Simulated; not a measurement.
# Single-point calculation of Ir (charge −4)

The run: single-point calculation of Ir (Im-3m, 1 atom in the cell, total charge −4). Method and program: DFT, PBE, all-electron LAPW, no spin polarisation.

Some settings of this run were made unusual or wrong on purpose. Figures and captions count atoms from 1; the log counts them from 0 in places.

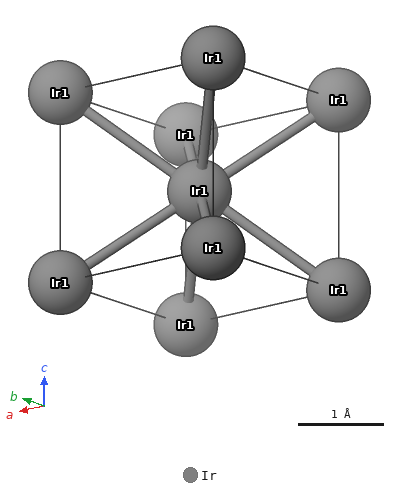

*The input geometry (ball-and-stick view of the cell 2 times as large as that of the calculation, set on its symmetry axes, seen at an oblique angle; atoms are numbered from 1 in the order of the input).*

**Outcome**

```csv
quantity,value
outcome,converged
space group (tolerance 0.01 Å),Im-3m (229)
electrons in bands,53
free energy,−484668.3294 eV
Fermi energy,90.207 eV
pressure,1659.95 GPa
largest force (length of the vector),under 0.001 eV/Å
hardware,"1 thread of Arm Neoverse V2, 24 GiB of memory available, shared host"
wall time,38 s
peak memory,0.49 GiB
```

**What went wrong**

The input was spoiled on purpose: a charge that the system can't hold (`total_charge`). So large a charge makes the cell unphysical, and its energy depends on the uniform background. The run converged all the same; its numbers are those of the faulty input and shouldn't be used.

**Input**
```yaml
crystal:
  lattice:
    - [-1.173835859, 1.173835859, 1.173835859]
    - [1.173835859, -1.173835859, 1.173835859]
    - [1.173835859, 1.173835859, -1.173835859]
  atoms:
    - { symbol: Ir, position: [0.0, 0.0, 0.0] }
kpoints:
  mp_grid: { grid: [17, 17, 17] }
  band_path:
    path:
      - [0.0, 0.0, 0.0]
      - [0.5, -0.5, 0.5]
      - [0.0, 0.0, 0.5]
      - [0.0, 0.0, 0.0]
      - [0.25, 0.25, 0.25]
      - [0.5, -0.5, 0.5]
      - [0.25, 0.25, 0.25]
      - [0.0, 0.0, 0.5]
    npoints: 8
scf:
  occupations: { method: fermi_dirac, width: 0.05 }
  max_iter: 75
hamiltonian:
  xc: pbe
  pseudopotentials: { kind: all_electron, lapw: { basis_error: 0.001 } }
output:
  forces: true
  stress: true
  eigenvalues: true
  populations: true
total_charge: -4
```

Run as:
```bash
dft run input.yaml --threads 1 --pin off --max-ram 2048MiB --backend cpu --events-out ev --progress --plain --runs-dir out
```

**Output**
```
Ir: projections on atomic orbitals take those of the free atom 1s2 2s2 2p6 3s2 3p6 3d10 4s2 4p6 4d10 4f14 5s2 5p6 5d7 6s2, of charge +0.00 (hamiltonian.pseudopotentials.projection_atoms)
LAPW: plane waves up to 12.475 Å⁻¹, error target 1.0e-3 eV per atom; small_component_spin mean_spin; Ir in spheres of 1.017 Å, 49 of its electrons in bands, Dirac shells [] (how accurate: hamiltonian.pseudopotentials.lapw.basis_error, Limitations)
Engine: dft, aarch64-unknown-linux-gnu
Pseudopotentials: kind: all_electron
Pseudopotential: Ir, LAPW, valence charge 49, lapw/all_electron/scalar/gaussian/Ir, Koelling and Harmon's equation, gaussian nucleus
Functional definition: PBE
  parameter kappa = 0.804
  parameter beta = 0.06672455060314922
  exchange = pbe_x(kappa = kappa, mu = beta*pi^2/3)
  correlation = pbe_c(beta = beta)
Crystal: 1 atoms, lattice volume = 6.470 Å³
Basis set: ecut = 592.9065379153354 eV, 201 PW (Γ), exchange–correlation at level 2
Bands: 32, of which v1, the nominal top of the filled ones, is band 27 counted from 1 (26 counted from 0)
Symmetry: 48 space group operations
Space group: Im-3m (ITA 229), of the structure as read, at distance tolerance 1.9e-5 Å
k-points: 165 of 4913
Non-local potential: Ir, projectors of the file, none
Initial density: superposition of atomic densities (chi_scale 0.1, normalization cell)
Initial wavefunctions: plane waves of lowest kinetic energy (no species holds an atomic orbital)
Functional: x = pbe(κ = 0.804, μ = 0.2195149727645171), c = pbe(β = 0.06672455060314922)
iter 1 solved again at ethr=1.58e-2 eV; its pass at ethr=1.00e-1 eV (dr2=8.38e0 eV) is discarded
SCF iter   1: F=—  HF=-484853.469007 eV  |F-HF|=—  |Δ(HF+E_count)|=         —  Δρ=5.95e-1  dr2=8.38e0  ethr=1.58e-2  ⟨swp⟩=2.0  Hψ=33315  notcnv=0
preconditioner: auto → Kerker (q_TF=auto, 3.874 Å⁻¹)  [metal: Δε(μ)=0.028 eV  Ē_g=42.879 eV  σ=0.050 eV  W_gap=0.14  n_scr=12 (ndim 8)  ℏωp=83.9 eV  f_vac=0.000  D(μ)=0.53/eV (n_scr^D=12)]
iter 2 solved again at ethr=8.78e-5 eV; its pass at ethr=1.58e-2 eV (dr2=4.66e-2 eV) is discarded
SCF iter   2: F=—  HF=-484702.867698 eV  |F-HF|=—  |Δ(HF+E_count)|=    1.51e2  Δρ=8.28e-2  dr2=4.65e-2  ethr=8.78e-5  ⟨swp⟩=2.2  Hψ=28497  notcnv=0  defer=1
SCF iter   3: F=—  HF=-484669.055398 eV  |F-HF|=—  |Δ(HF+E_count)|=    3.38e1  Δρ=7.50e-2  dr2=2.01e-1  ethr=8.78e-5  ⟨swp⟩=3.3  Hψ=19523  notcnv=0
SCF iter   4: F=—  HF=-484668.412177 eV  |F-HF|=—  |Δ(HF+E_count)|=         —  Δρ=5.36e-2  dr2=1.05e-1  ethr=8.78e-5  ⟨swp⟩=2.0  Hψ=15847  notcnv=0
the basis was enlarged: its passes take 161.7 KiB over the memory plan, 1 of 1 planned eigensolver slots
SCF iter   5: F=—  HF=-484668.331652 eV  |F-HF|=—  |Δ(HF+E_count)|=   8.05e-2  Δρ=2.37e-2  dr2=2.24e-2  ethr=8.78e-5  ⟨swp⟩=2.0  Hψ=15658  notcnv=0
SCF iter   6: F=—  HF=-484668.331094 eV  |F-HF|=—  |Δ(HF+E_count)|=   5.58e-4  Δρ=4.26e-3  dr2=6.62e-4  ethr=4.22e-5  ⟨swp⟩=2.0  Hψ=14373  notcnv=0
SCF iter   7: F=—  HF=-484668.329557 eV  |F-HF|=—  |Δ(HF+E_count)|=   1.54e-3  Δρ=6.12e-4  dr2=1.14e-5  ethr=1.25e-6  ⟨swp⟩=2.0  Hψ=14962  notcnv=0
SCF iter   8: F=—  HF=-484668.329389 eV  |F-HF|=—  |Δ(HF+E_count)|=   1.67e-4  Δρ=3.59e-5  dr2=2.00e-8  ethr=2.15e-8  ⟨swp⟩=2.0  Hψ=14962  notcnv=0
SCF iter   9: F=—  HF=-484668.329380 eV  |F-HF|=—  |Δ(HF+E_count)|=   8.78e-6  Δρ=8.76e-6  dr2=1.84e-9  ethr=3.78e-11  ⟨swp⟩=3.2  Hψ=17248  notcnv=0
SCF iter  10: F=-484668.329380 eV  HF=-484668.329380 eV  |F-HF|=6.98e-10  |Δ(HF+E_count)|=   3.71e-7  Δρ=3.04e-6  dr2=1.66e-10  ethr=1.26e-11 (applied; sched 3.47e-12)  ⟨swp⟩=3.0  Hψ=15630  notcnv=0
SCF 1 converged in 10 iterations: F = -484668.329380 eV  dr2 = 1.66e-10
```

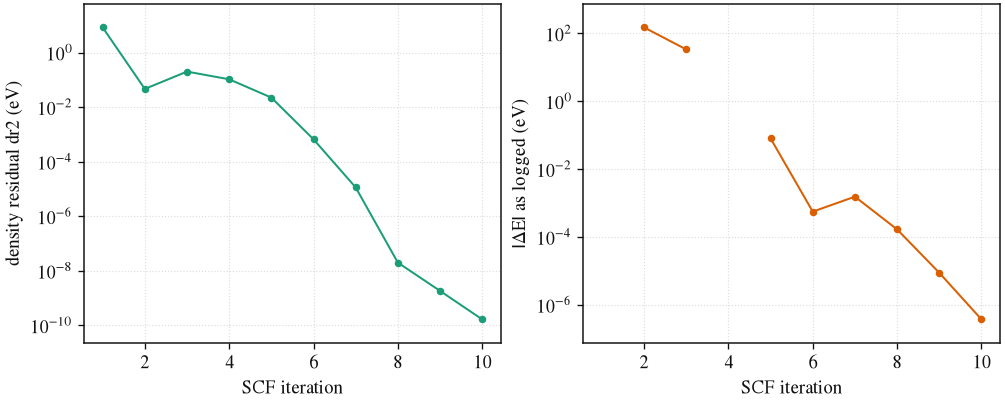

*Convergence of the self-consistent field: density residual dr2 and size of the energy change against the SCF iteration.*

The residual comes down, with one marked jump up, by a factor of about 4, at step 3.

```
NSCF: frozen V_eff on 57 k-points
SCF converged after 10 iterations
Free energy (F): -484668.329380 eV
Harris-Foulkes:  -484668.329380 eV  (|F-HF|=6.98e-10)
Internal energy: -484668.323984 eV  (E = F + TS)
E sigma→0 (E₀):  -484668.326682 eV
Entropy (-TS):   -0.005396 eV (-5.396 meV/atom)
Fermi energy:    90.207450 eV
--- Per-component energies (eV) ---
  E_band       = -4465.860659
  E_kinetic    = 549702.317404
  E_xc         = -9604.803585
  E_electrostatic = -1024765.837803  (all electrons and nuclei)
  E_smearing   = -0.005396  (= −TS)
  E_closure    = 0.000000  (closes the sum)
  E_deformation_potential = -340.651202  (in the stress; not in F)
  E_atoms      = -485016.743210  (free atoms, spherical and without spin; not in F)
  Σ components = -484668.329380   (vs F -484668.329380, Δ=0.00e0)
  Basis errors (estimates in eV, not in F): energy 2.6e-4 per atom: plane waves 2.4e-4 (1.2e-4 summed), levels above the bands 8.6e-201, relativity 3.9e-7, radial functions 2.4e-5, core shells 2.5e-11; eigenvalues (radial functions only) 2.5e-5; not estimated: angular momenta, meshes, grids; target (lapw.basis_error) 1.0e-3; muffin-tin radii Ir 1.017 Å
--- Forces (eV/Å), atoms counted from 1 ---
  atom   1  Ir    -0.00000000     0.00000000     0.00000000
  max |Σ_I F_I| component: 1.95e-29 eV/Å
--- Stress (GPa, compression-positive) ---
     1659.950903      -0.000000      -0.000000
       -0.000000    1659.950903       0.000000
       -0.000000       0.000000    1659.950903
  P = ⅓ Tr σ = 1659.9509 GPa (16599.509 kbar)
--- Band table (eV; the first three rows and the last of 165) ---
  k-point 0: bands = ["-581.3094", "-414.0616", "-414.0616", "-414.0616", "-208.6915", "-208.6915", "-208.6915", "-208.6910", "-208.6910", "-21.6746", "19.0352", "19.0352", "19.0352", "19.2462", "19.2462", "19.2462", "19.3719", "25.6567", "25.6567", "25.6567", "54.8906", "63.3780", "63.3780", "63.3780", "71.2106", "71.2106", "85.3837", "85.3837", "85.3837", "114.5626", "114.5626", "122.6207"]
  k-point 1: bands = ["-581.3094", "-414.0616", "-414.0616", "-414.0616", "-208.6915", "-208.6914", "-208.6914", "-208.6910", "-208.6910", "-21.6128", "19.0377", "19.0407", "19.0413", "19.2418", "19.2440", "19.2459", "19.3639", "25.2397", "25.5394", "25.6480", "55.3886", "63.0783", "63.3482", "63.8357", "70.5951", "71.1712", "85.8321", "86.0329", "86.7897", "111.7555", "113.4571", "122.3346"]
  k-point 2: bands = ["-581.3094", "-414.0616", "-414.0616", "-414.0616", "-208.6915", "-208.6914", "-208.6912", "-208.6911", "-208.6911", "-21.4335", "19.0443", "19.0567", "19.0583", "19.2297", "19.2385", "19.2440", "19.3407", "24.1089", "25.2145", "25.6230", "56.5977", "62.2859", "63.2793", "65.1774", "69.5919", "71.1125", "87.0543", "87.8735", "90.2502", "107.3449", "110.7051", "122.3250"]
  k-point 164: bands = ["-581.3094", "-414.0616", "-414.0616", "-414.0616", "-208.6917", "-208.6917", "-208.6896", "-208.6896", "-208.6896", "-18.3158", "18.4997", "18.5202", "18.5202", "18.9621", "19.2891", "19.2904", "19.2904", "20.0265", "20.0864", "20.0864", "51.5960", "51.7721", "79.4570", "79.4570", "80.0892", "87.1005", "88.6394", "88.6394", "102.5275", "106.0558", "117.4472", "118.2431"]
--- Löwdin populations: 1 site ---
  site symbol       q [e]
     0     Ir     79.1311
  spilling = 0.023073 (of n_electrons = 81.000000)
```

**File populations.tsv**
```
# site	symbol	l	j	q
# orbitals = lowdin
# n_electrons = 81.000000
# spilling = 0.023073
# projection_atom_Ir: 1s2 2s2 2p6 3s2 3p6 3d10 4s2 4p6 4d10 4f14 5s2 5p6 5d7 6s2
0	Ir	0_1S	-	1.999999
0	Ir	0_2S	-	1.999965
0	Ir	0_3S	-	1.999562
0	Ir	0_4S	-	1.995642
0	Ir	0_5S	-	1.950522
0	Ir	0_6S	-	1.469436
0	Ir	1_2P	-	6.000000
0	Ir	1_3P	-	5.999999
0	Ir	1_4P	-	5.999935
0	Ir	1_5P	-	5.991678
0	Ir	2_3D	-	9.999999
0	Ir	2_4D	-	9.999950
0	Ir	2_5D	-	9.727213
0	Ir	3_4F	-	13.997181
```
